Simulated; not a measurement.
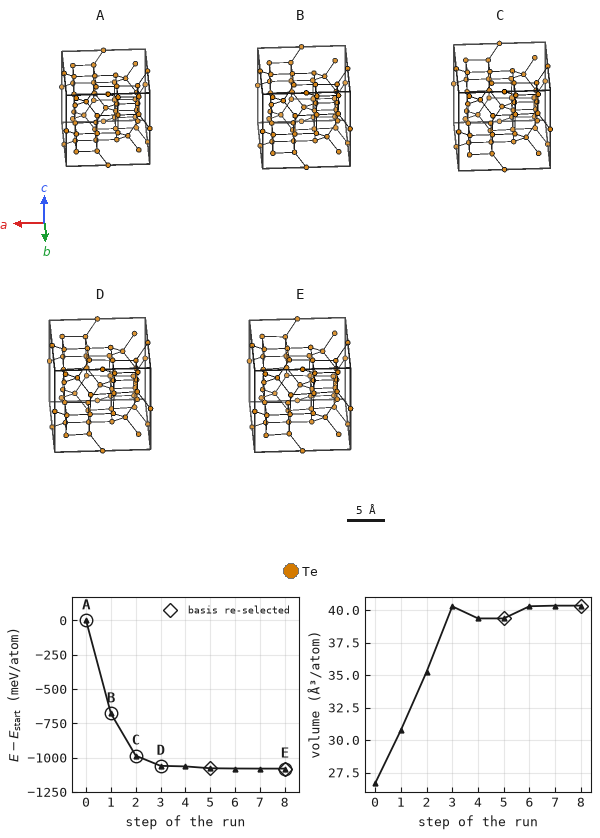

Frames of a relaxation of solid Te (a generated structure, set up in Fd-3m) (coarse preliminary run), marked on the history of the run. Style: ball-and-stick. Shown: the conventional cell (4 times the calculation's cell), from a free direction. Lengths and directions refer to the drawn axes.

The calculation used DFT PBE, scalar-relativistic, plane waves, PAW. Set-up: plane-wave cutoff 420 eV; k-point mesh 4 × 4 × 4; occupations gaussian; smearing width 0.1 eV; no spin polarisation; cell and atoms relaxed; force threshold 0.04 eV/Å; at most 70 steps.

### What happens along the run?

The largest moves relative to the cell, 0.17 Å, are those of Te atoms. Cell: a = b = c 11.430 → 13.122 Å (+14.8 %). Volume +51.3 %. Near-neighbour distances that change, for instance: Te–Te 2.485 → 3.026 Å, Te–Te 2.852 → 3.177 Å. Bond angles that change, for instance: Te–Te–Te 90.2° → 93.9°, Te–Te–Te 89.8° → 86.1°, Te–Te–Te 125.1° → 122.5°. The space group stays Fd-3m (No. 227). After 6 accepted moves (8 points after the start) the energy has fallen by 1079 meV per atom. Largest force component: 1.3 eV/Å at the start, 0.0065 eV/Å at the end. Pressure: 35.02 GPa at the start and 0.01 GPa at the end. The SCF was repeated twice at an unchanged geometry on a basis and grid sized afresh for the cell, which shifted the energy by 13.5 meV per atom at most. Energy changes below include the shifts from bases selected anew. From step 0 to 1: Te atoms move most (0.06 Å), volume +15.3 %, energy −678 meV per atom. From step 1 to 2: Te atoms move most (0.03 Å), volume +14.6 %, energy −307 meV per atom. From step 2 to 3: Te atoms move most (0.05 Å), volume +14.3 %, energy −74.2 meV per atom. From step 3 to 8: Te atoms move most (0.03 Å), volume +0.1 %, energy −20.2 meV per atom.

| step | E − E(0), meV/atom | largest force component, eV/Å | pressure, GPa | volume, Å³/atom | note |
| --- | --- | --- | --- | --- | --- |
| 0 | 0.00 | 1.3440 | 35.02 | 26.666 |  |
| 1 | -677.50 | 0.4829 | 16.53 | 30.759 |  |
| 2 | -984.83 | 0.2406 | 5.85 | 35.251 |  |
| 3 | -1059.04 | 0.0891 | -1.05 | 40.292 |  |
| 4 | -1063.05 | 0.0126 | 0.10 | 39.364 |  |
| 5 | -1076.56 | 0.0125 | 0.87 | 39.364 | same geometry, new basis |
| 6 | -1078.40 | 0.0635 | 0.13 | 40.300 |  |
| 7 | -1079.13 | 0.0065 | 0.01 | 40.347 |  |
| 8 | -1079.26 | 0.0065 | 0.01 | 40.347 | same geometry, new basis |

The PBE cell relaxation behind this (14 atoms in its input) needed 6 min (wall time) on one thread of Arm Neoverse V1, with a peak memory of 1 GiB. Command: `dft run input.yaml --threads 1 --pin off --max-ram 2560MiB --backend cpu --events-out ev --progress --plain --runs-dir out`. The host was shared, and the program was a development build.
